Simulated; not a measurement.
## Electronic structure of PtSe$_{2}$ in real space

Input file:

```
crystal:
  lattice:
    - [5.3566334616, 0.0, 0.0]
    - [0.0, 5.9071330379, 0.0]
    - [0.0, 0.0, 3.8842720098]
  atoms:
    - { symbol: Pt, position: [0.5, 0.5, 0.5] }
    - { symbol: Pt, position: [0.0, 0.0, 0.0] }
    - { symbol: Se, position: [0.7338714051, 0.1251556799, 0.5] }
    - { symbol: Se, position: [0.2661285949, 0.8748443201, 0.5] }
    - { symbol: Se, position: [0.2338714051, 0.3748443201, 0.0] }
    - { symbol: Se, position: [0.7661285949, 0.6251556799, 0.0] }
kpoints:
  mp_grid: { grid: [4, 4, 6] }
hamiltonian:
  xc: r2scan
  dispersion: rvv10
scf:
  occupations: { method: fermi_dirac, width: 0.03 }
relax:
  f_tol: 0.01
  cell: {}
  max_steps: 120
output:
  write_density: true
  write_potential: true
  elf: true
  volumetric_format: npy
```

Command:

```sh
dft run input.yaml --threads 2 --pin off --max-ram 29491MiB --backend cpu --events-out ev --progress --plain --runs-dir out
```

Below, planes, directions and counts refer to the conventional cell (a = 5.46 Å, b = 5.91 Å, c = 3.86 Å, α = 90.00°, β = 90.00°, γ = 90.00°).

The fields are those of the relaxed geometry.

Space group Pnnm; a cell that goes back to a database of computed crystals (as listed there, or changed since), not necessarily the ambient phase; started from the MgF2-58 prototype, which need not be the ambient phase.

Theory: DFT, r2SCAN+rVV10, plane waves, PAW.

The density is the valence pseudo-density of a PAW calculation; it isn't the true density close to the nuclei.

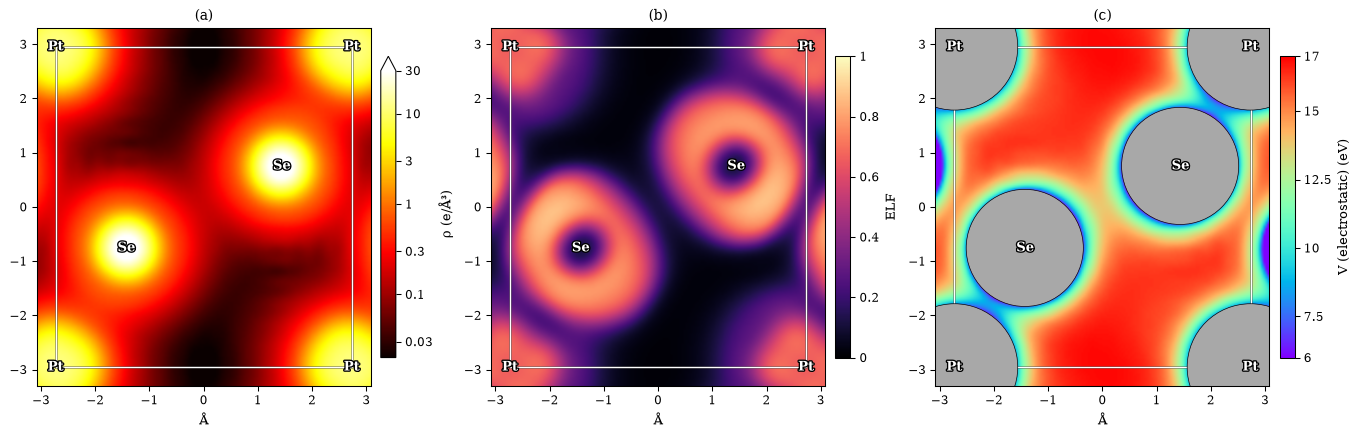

Figure 1. (a) valence electron density; (b) ELF; (c) electrostatic potential (local pseudopotential plus Hartree) felt by an electron on the (001) plane of the conventional cell. Grey discs cover the atomic cores in the potential map.

What do the fields say about this system?

Answer.
- The section cuts through Pt and Se sites.
- Between the atoms the lowest density in this plane is 0.02 e/Å³.
- The features right at Pt lie inside the PAW spheres, where the map follows smoothed inner orbitals and isn't to be read closely.
- Outside the cores the potential energy rises away from the atoms and is highest about 2.4 Å from the nearest atoms; its zero is arbitrary.

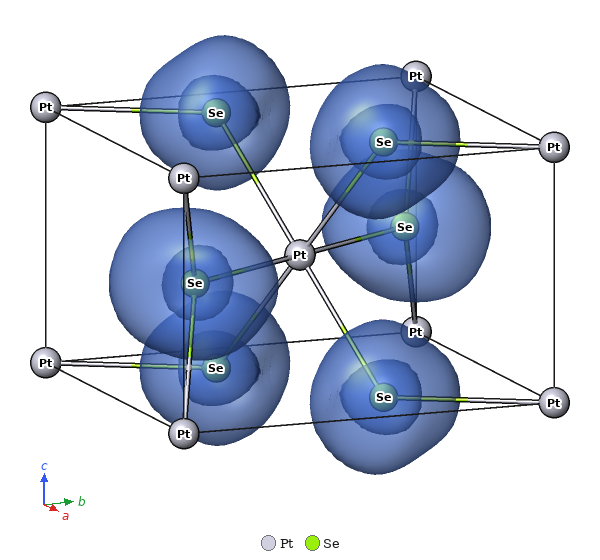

Figure 2. Isosurface of the ELF at 0.65 (blue), seen slightly off an axis. Only the valence region is drawn (cores and ρ < 0.01 e/Å³ removed). Sticks mark near contacts.

Where are the electrons localised?

Answer. At this value the surface marks out four regions wrapped around Se (the valence shell of each), counted in one cell of 6 atoms. Regions shared between cells count once.


Pt–Se (2.52 Å): the ELF is about 0.45 at the midpoint.

The r2SCAN+rVV10 relaxation behind this (6 atoms in its input) took 82 s of wall time on 2 threads of AMD EPYC 7R13 (Zen 3), with a peak memory of 1.1 GiB. The host was shared, and the program was a development build.
